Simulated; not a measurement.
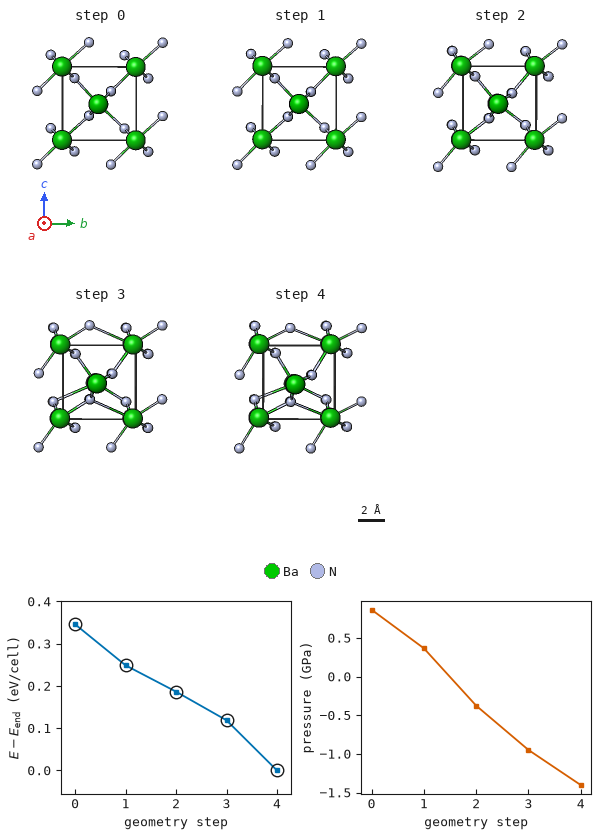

Frames of a relaxation of crystalline BaN$_{2}$ (built on the rutile type) (coarse preliminary run), marked on the history of the run. Style: ball-and-stick. Shown: the cell of the calculation, along the a axis.

Computed with an electronic-structure code, DFT PBE, scalar-relativistic, plane waves, PAW. (plane-wave cutoff 420 eV; k-point mesh 6 × 4 × 4; occupations gaussian; smearing width 0.1 eV; collinear spin; cell and atoms relaxed; force threshold 0.015 eV/Å; at most 120 steps)

Question: What happens along the run?

Answer: The run was cut off at its time limit before the relaxation converged, so the last structure is only a point on the way. Over 4 geometry steps the energy falls by 0.346 eV per cell of the calculation. The largest force component goes from 0.98 to 0.19 eV/Å. Pressure: 0.86 GPa at the start and −1.40 GPa at the end. An N atom moves most relative to the cell: 0.66 Å along [0 1 2]. Largest moves by element: N 0.66 Å, Ba 0.35 Å. The volume changes by −2.4 %, with a 4.673 → 4.686 Å (+0.3 %), b 5.741 → 5.572 Å (−2.9 %), c 5.712 → 5.729 Å (+0.3 %), α 90.3° → 89.8°, β 89.4° → 89.9°, γ 91.2° → 89.6°. Some distances before and after: Ba–N 4.148 → 3.319 Å, Ba–N 4.113 → 3.345 Å, Ba–N 2.508 → 2.736 Å, Ba–N 2.589 → 2.749 Å. New near contacts form, among them: Ba–N (4.11 → 3.35 Å), Ba–N (4.15 → 3.32 Å). Bond angles that change, for instance: N–Ba–N 174.0° → 147.1°, N–Ba–N 87.7° → 111.9°, N–Ba–N 171.5° → 148.3°. The space group stays P1 (No. 1). Cost: 6.5 min on 1 thread of Arm Neoverse V2, with other jobs on the host, peak memory 0.6 GiB. From step 0 to 1: a Ba atom moves most (0.20 Å), volume +0.6 %, energy −97.1 meV per cell of the calculation. From step 1 to 2: an N atom moves most (0.20 Å), volume +0.7 %, energy −62.3 meV per cell of the calculation. From step 2 to 3: an N atom moves most (0.19 Å), volume −1.2 %, energy −67.7 meV per cell of the calculation. From step 3 to 4: an N atom moves most (0.20 Å), volume −2.5 %, energy −0.119 eV per cell of the calculation.

| step | E − E(0), meV/atom | largest force component, eV/Å | pressure, GPa | volume, Å³/atom |
| --- | --- | --- | --- | --- |
| 0 | 0.00 | 0.9765 | 0.86 | 25.533 |
| 1 | -16.18 | 0.4049 | 0.37 | 25.698 |
| 2 | -26.57 | 0.1121 | -0.38 | 25.879 |
| 3 | -37.85 | 0.2051 | -0.95 | 25.572 |
| 4 | -57.65 | 0.1913 | -1.40 | 24.930 |
